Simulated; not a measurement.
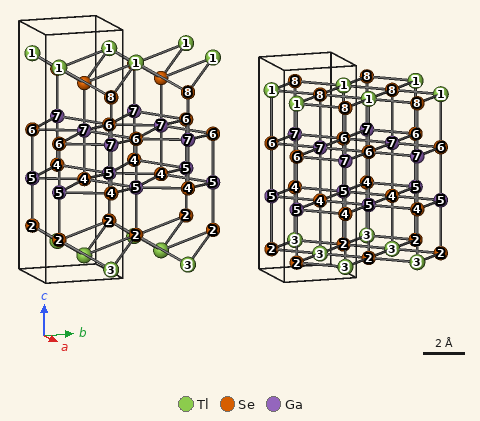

Two geometries of solid TlGaSe2 (a generated structure, set up in P4/nmm), drawn at one scale. One is the start of a relaxation, the other its converged end. Style: ball-and-stick. Shown: the cell of the calculation, repeated 2 × 2 × 1 with one cell outlined, slightly off an axis.

Level of theory: DFT, PBEsol, plane waves, PAW. Settings: plane-wave cutoff 420 eV; k-point mesh 6 × 6 × 2; occupations fermi dirac; smearing width 0.03 eV; no spin polarisation; cell and atoms relaxed; force threshold 0.01 eV/Å; at most 120 steps.

Q: Which geometry has the lower energy?

A: The left one is the relaxed one. After 16 accepted moves (19 points after the start) the energy has fallen by 438 meV per atom. Largest force component: 1.3 eV/Å at the start, 0.0019 eV/Å at the end. The pressure goes from 26.70 to −0.01 GPa. The line search rejected the trial step at point 9 of the run, counted from 0. At 2 points the geometry stayed and the basis and grid were re-selected for the new cell (energy shift of 4.3 meV per atom at most each time). The largest moves relative to the cell, 0.97 Å, are those of Se2 and Se8. Se8 goes along −c. By element the largest moves are Se 0.97 Å, Tl 0.28 Å, Ga 0.24 Å. The volume changes by +33.5 %, with a = b 3.722 → 3.973 Å (+6.7 %), c 10.528 → 12.333 Å (+17.1 %). Some distances before and after: Tl1–Se6 2.632 → 3.790 Å, Tl1–Se2 2.632 → 3.774 Å, Se2–Tl3 2.632 → 3.075 Å, Ga7–Se8 2.632 → 2.353 Å. Near contacts open: Tl1–Se2 (2.63 → 3.77 Å), Tl1–Se6 (2.63 → 3.79 Å), Tl3–Se4 (2.63 → 3.79 Å), Tl3–Se8 (2.63 → 3.77 Å). Bond angles that change, for instance: Se8–Tl1–Se8 180.0° → 132.1°, Tl1–Se8–Tl1 180.0° → 132.1°, Tl1–Se8–Ga7 90.0° → 114.0°. The space group stays P4/nmm (No. 129). The run took 61 s on 4 threads of Arm Neoverse V2, with other jobs on the host, peak memory 0.74 GiB.
